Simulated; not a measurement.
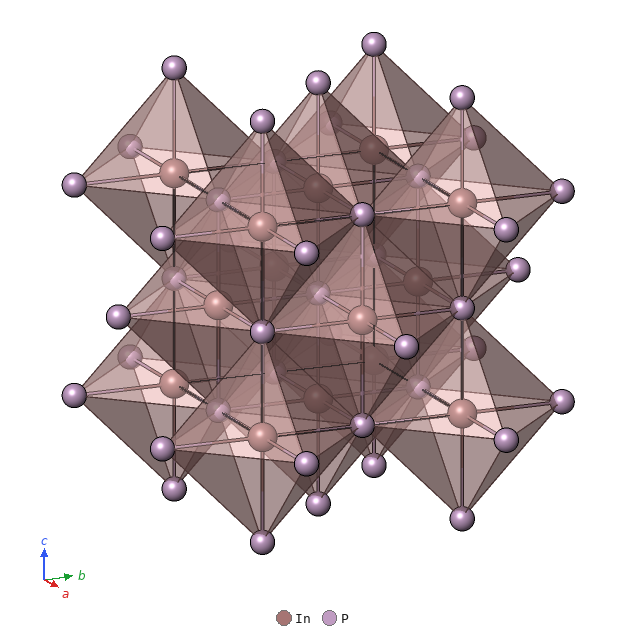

An orthographic polyhedral view of the structure, slightly off an axis. The lines enclose the conventional unit cell; boundary atoms appear with their images. Some atoms of the next cells are drawn as well. Cell: a = 5.54 Å, b = 5.54 Å, c = 5.54 Å, α = 90.00°, β = 90.00°, γ = 90.00°.

The structure was taken from a structure type filled with these elements by a generator (whether the compound takes this form wasn't checked). Earlier steps of the study may have refined or changed the cell and positions. It went into a calculation with the program.

**Characterise what is shown.**

The formula is InP. It is face-centred cubic, space group Fm-3m (No. 225). It adopts the structure known as rock salt (NaCl type). Cell content 4 In, 4 P; Z = 4. The polyhedra are InP6 octahedra; they share corners and edges. Each In atom has six P in an octahedral arrangement at about 2.8 Å around it. P is coordinated by six In in an octahedral arrangement at about 2.8 Å.

Method: DFT PBE, scalar-relativistic, plane waves, PAW; plane waves to 420 eV, k-points about 0.11 Å⁻¹ apart, Gaussian smearing of 0.1 eV, no spin polarisation.

**Is the electronic structure metallic or gapped?**

No gap: in this calculation bands cross the Fermi level.

**List the Bader charges.**

In +0.89 e; P -0.89 e.

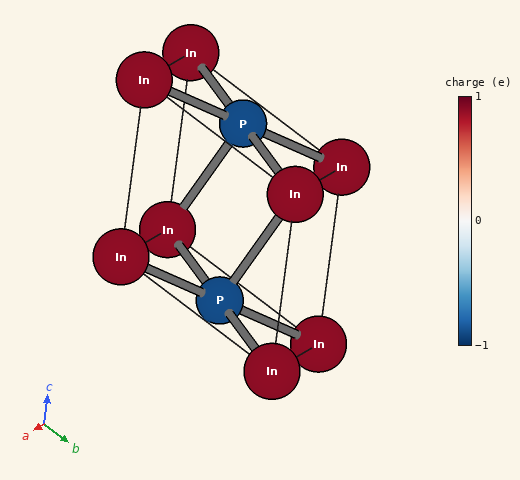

The atoms coloured by those charges. The run's cell of 2 atoms is drawn, so axes and origin can differ from the first picture.

**Is this the optimised geometry for these settings?**

Yes. All forces vanish to within 0.01 eV/Å. The pressure is 0.0 GPa, close to zero.

The PBE single point behind this (2 atoms in its input) took 58 s of wall time on one thread of Arm Neoverse V1, with a peak memory of 0.7 GiB. Launch command: `dft run input.yaml --threads 1 --pin off --max-ram 2560MiB --backend cpu --events-out ev --progress --plain --runs-dir out`. The host was shared with other jobs. The program was a development build.
